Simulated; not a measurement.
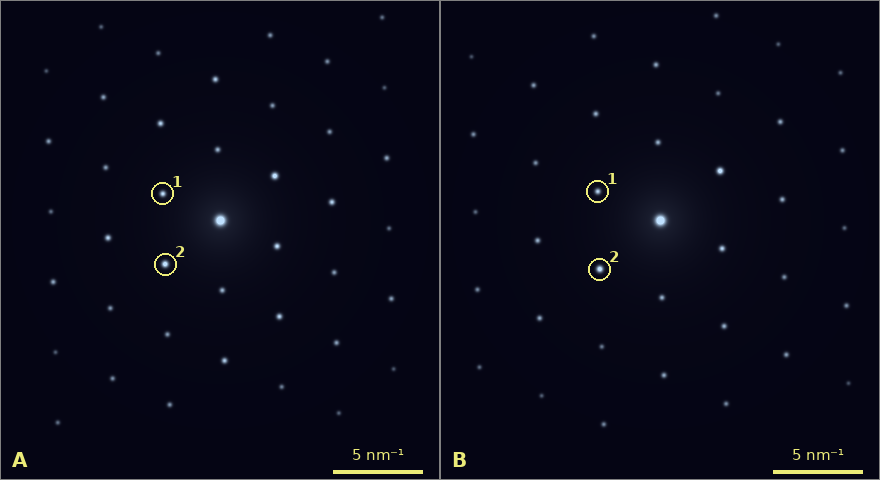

Kinematic electron diffraction patterns (120 kV, B = 0.5 Å², same scale) along [111] of the run's own cell, for the start and the end of one relaxation of HfO2 with DFT PBE, scalar-relativistic, plane waves, PAW. k mesh 14×14×8. The start is a generated model structure, and the relaxation ends in the nearest stationary point of its symmetry, not necessarily the ground state. Spot 1 is -1 1 0 and spot 2 is -1 0 1 in both.

Start structure:

```yaml
crystal:
  lattice:
    - [2.98818, 0.00000, 0.00000]
    - [-1.49409, 2.58784, 0.00000]
    - [0.00000, 0.00000, 4.82056]
  atoms:
    - { symbol: Hf, position: [0.00000, 0.00000, 0.00000] }
    - { symbol: O, position: [0.33333, 0.66667, 0.25200] }
    - { symbol: O, position: [0.66667, 0.33333, 0.74800] }
```

Q: Which pattern belongs to the start structure, and which to the relaxed one?

A: B is the start: its cell gives d(1) = 2.588 Å, d(2) = 2.280 Å and an angle of 63.9°. A is the relaxed structure, with d(1) = 2.816 Å (+8.8 %), d(2) = 2.516 Å (+10.4 %) and 63.5°.

Q: Name reflections whose intensity changes strongly on relaxation.

A: 1 1 -2 goes from 5.8 to 13 % of the strongest spot; 0 2 -2 goes from 18 to 35 % of the strongest spot; 3 -1 -2 goes from 9.1 to 18 % of the strongest spot.

Q: What did the relaxation do to the structure and the energy?

A: The volume changed by +37.6 % to 17.10 Å³ an atom; with the mean shift removed, the atoms moved by up to 0.44 Å relative to the cell; the space group stayed P-3m1 (No. 164); the free energy fell by 410 meV an atom. Relaxed cell: a = 3.252 Å, b = 3.252 Å, c = 5.602 Å, α = 90.00°, β = 90.00°, γ = 120.00°.

The PBE cell relaxation behind this (3 atoms in its input) took 3 min on 2 threads of Arm Neoverse V2, with a peak memory of 0.45 GiB. The command was `dft run input.yaml --threads 2 --pin off --max-ram 2662MiB --backend cpu --events-out ev --progress --plain --runs-dir out`. The host was shared, so the time is rough. The program was a development build.
